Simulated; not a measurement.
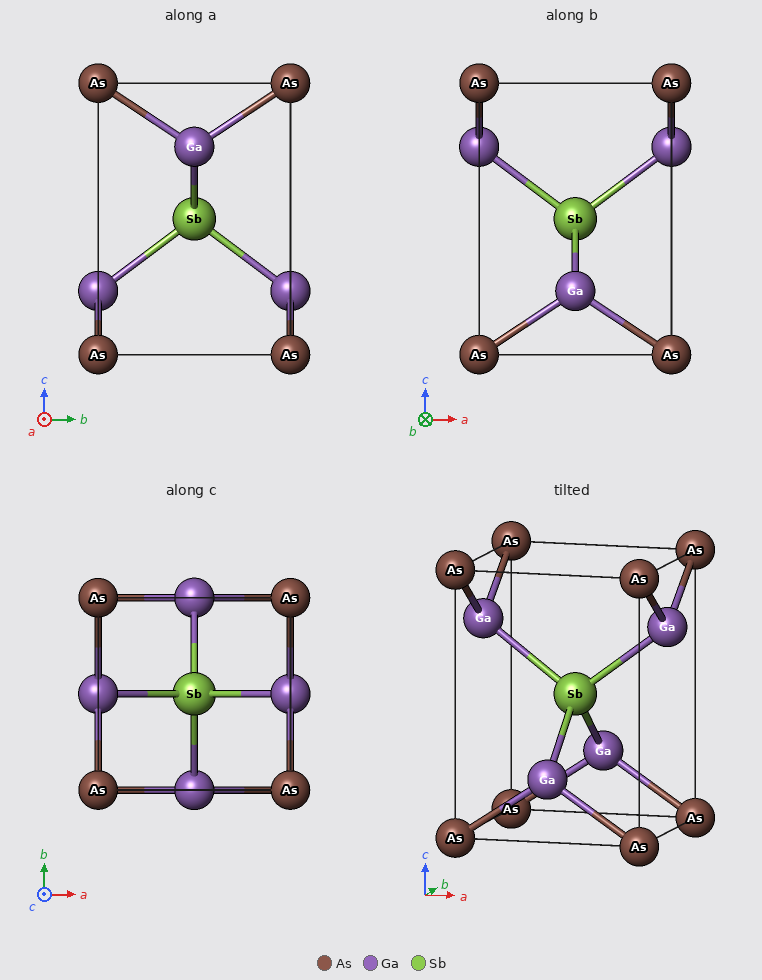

The crystal in a ball-and-stick representation, seen along the a axis, along the b axis, along the c axis and slightly off an axis. Atoms at the boundary of the conventional unit cell (the box) are drawn once for each face, edge or corner they touch.

Lattice parameters: a = 4.373 Å, b = 4.373 Å, c = 6.172 Å, α = 90.00°, β = 90.00°, γ = 90.00°. Put a along x and b in the xy plane.

**Convert the drawing into a POSCAR file, with free fractional coordinates to two decimals.**

```
As Ga Sb
1.0
     4.373    0.000    0.000
     0.000    4.373    0.000
     0.000    0.000    6.172
As Ga Sb
1 2 1
Direct
  0.00 0.00 0.00
  0.00 0.50 0.77
  0.50 0.00 0.23
  0.50 0.50 0.50
```

The cell started as a structure type filled with these elements by a generator (whether the compound takes this form wasn't checked). The cell was then strained or its atoms displaced on purpose. A calculation with the program used it as input.

The PBE single point behind this (4 atoms in its input) took 6.8 s of wall time on 4 threads (processor not recorded). Command: `dft run input.yaml --threads 4 --pin off --max-ram 3686MiB --backend cpu --events-out ev --progress --plain --runs-dir out`. The program was a development build.
